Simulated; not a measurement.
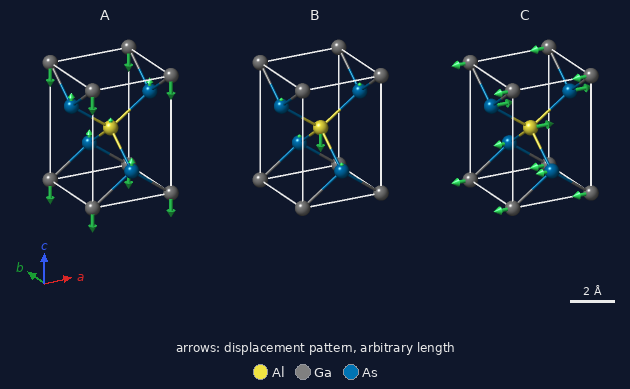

Three optical modes of solid AlGaAs$_{2}$ (a generated structure) at the zone centre, in no order (one member of each degenerate set). Displacements are drawn as green arrows; their common scale and sign are arbitrary. The picture is a ball-and-stick view of the cell of the calculation, seen from a free direction.

These are results of an electronic-structure code, DFT PBE, scalar-relativistic, plane waves, PAW, not measurements. Set-up: plane-wave cutoff 420 eV; k-point mesh 8 × 8 × 6; occupations fixed; no spin polarisation.

Frequencies are those without the non-analytic (LO–TO) term.

### Order them from the lowest to the highest frequency (imaginary ones first).

C (86 cm⁻¹), A (240 cm⁻¹), B (358 cm⁻¹). C, E: All motion is along a; it mainly bends the Al–As, As–Ga bonds; the kinetic energy is shared as As 59 %, Ga 25 %, Al 16 %. A, B₂: The Ga sublattice moves against the As and Al sublattices, along c; the kinetic energy is shared as Ga 71 %, As 27 %, Al 2 %. B, B₂: The Al sublattice moves against the As and Ga sublattices, along c; the kinetic energy is shared as Al 87 %, As 12 %, Ga 1 %.

Time and hardware: the PBE phonon run behind this needed 18 min of wall time on one thread of Intel Xeon Platinum 8259CL (Skylake/Cascade Lake), with a peak memory of 2.2 GiB. The host was shared, so the time is rough. The program was a development build.
